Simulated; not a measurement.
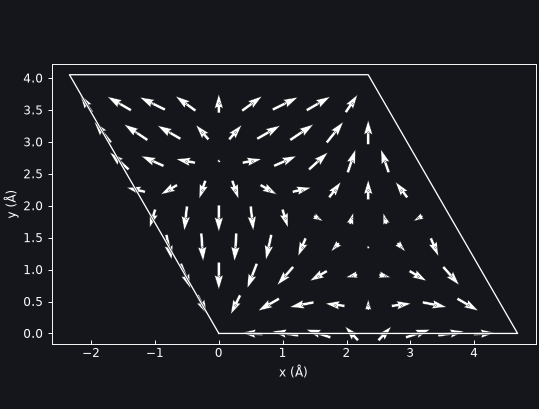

A bilayer of two CdTe sheets of the honeycomb type, the upper one turned by 180 degrees about the normal (4 atoms in the cell). The upper layer of a bilayer is slid over the lower one; relaxed at each slide: nothing; the origin of the map has Te4 above Cd1; the distance between the facing planes is held at 4.35 Å. Places are given modulo a cell vector. The map is drawn in real space over the plane of the slide. The grid has 9 × 9 points; 19 points were computed and 62 follow by symmetry. At a held distance the lowest stacking need not be the one that binds best once the distance relaxes. Computed with an electronic-structure code, DFT PBE+D3(BJ), scalar-relativistic, plane waves, PAW. Settings: cutoff 420 eV, k-mesh 6×6×1, gaussian smearing 0.05 eV, no spin polarisation.

The picture shows dots at the grid points, arrows along the force (downhill), their lengths compressed, the outline of one cell of the plane.

Q: The arrows alone are given. Where is the energy lowest?

A: The arrows converge at (0/9, 0/9) of the cell vectors (read from the interpolated surface).

The energy map of the same scan:

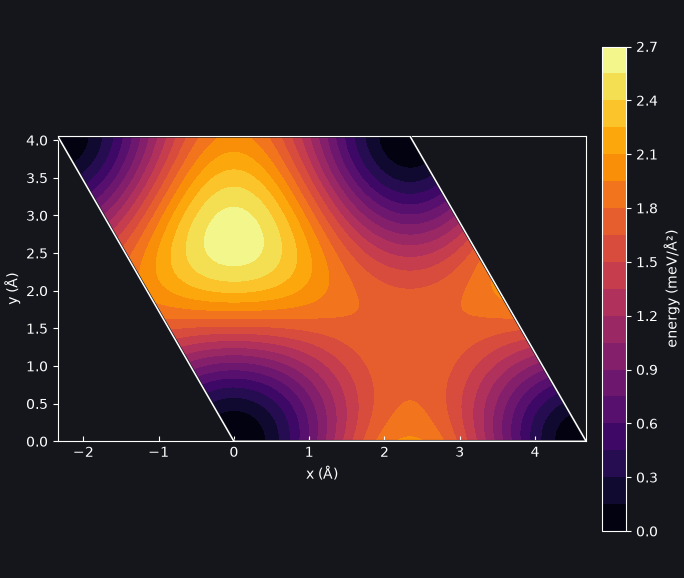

Energies are in meV/Å², from the lowest grid point; between grid points the surface is interpolated.

PAW datasets: the set soft_1.

Time and hardware: the run behind this (4 atoms in its input) took 7.9 min of wall time on one thread of Arm Neoverse V1. Launch command: `dft run input.yaml --threads 1 --pin off --max-ram 3072MiB --backend cpu --events-out ev --progress --plain --runs-dir out`. The host was shared with other jobs. The program was a development build.
